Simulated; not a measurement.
```
Ga F
1.0
     7.36638    0.00000    0.00000
    -3.68319    6.37947    0.00000
     0.00000    0.00000    3.83002
Ga F
3 9
Direct
  0.50000 0.00000 0.00000
  0.50000 0.50000 0.00000
  0.00000 0.50000 0.00000
  0.50000 0.00000 0.50000
  0.58232 0.79116 0.00000
  0.41768 0.20884 0.00000
  0.20884 0.79116 0.00000
  0.79116 0.20884 0.00000
  0.50000 0.50000 0.50000
  0.20884 0.41768 0.00000
  0.79116 0.58232 0.00000
  0.00000 0.50000 0.50000
```

Space group P6/mmm; a structure generated by program, which may or may not match a known phase.

Computed with DFT PBE, scalar-relativistic, plane waves, PAW.

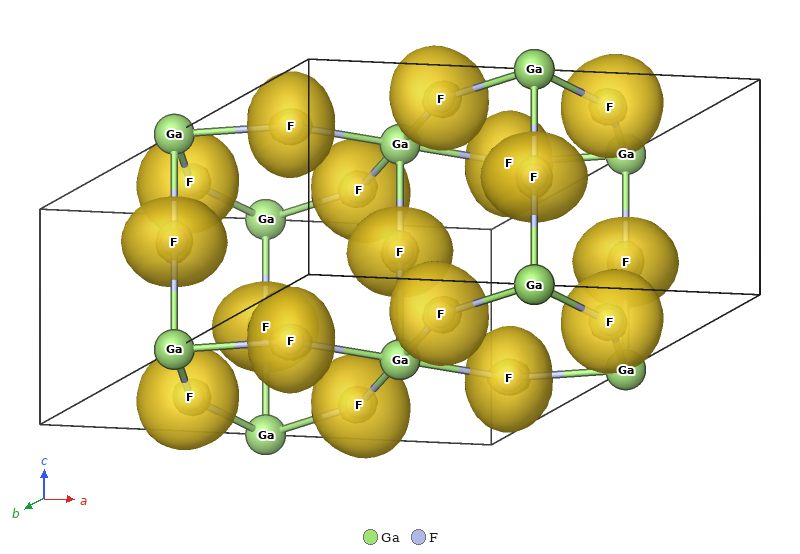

GaF3. Isosurface of the electron localisation function at 0.7 (yellow), seen at an oblique angle. Core shells and regions of very low density are left out. Sticks mark near contacts.

Core electrons are frozen (PAW), and the valence fields are smoothed inside the atomic spheres.

**Identify the bonds, lone pairs and shells in this picture.**

The ELF exceeds this value in nine regions wrapped around F (the valence shell of each), counted in one cell of 12 atoms. Regions shared between cells count once. Profiles from the grid: Ga–F (1.92 Å): the ELF peaks at about 0.80 in the valence shell of F, 0.6 Å from its nucleus, and is about 0.20 at the midpoint: no localised pair shows between them.

**Does the calculation make it a metal, or give it a gap?**

It is gapped, with a Kohn–Sham gap of 4.4 eV on the k-point mesh, an upper bound to the gap of this method.

Run time: the PBE cell relaxation behind this (12 atoms in its input) needed 20 s on 4 threads of Arm Neoverse V1, with a peak memory of 0.7 GiB. Command: `dft run input.yaml --threads 4 --pin off --max-ram 8192MiB --backend cpu --events-out ev --progress --plain --runs-dir out`. The host was shared, so the time is rough. The program was a development build.
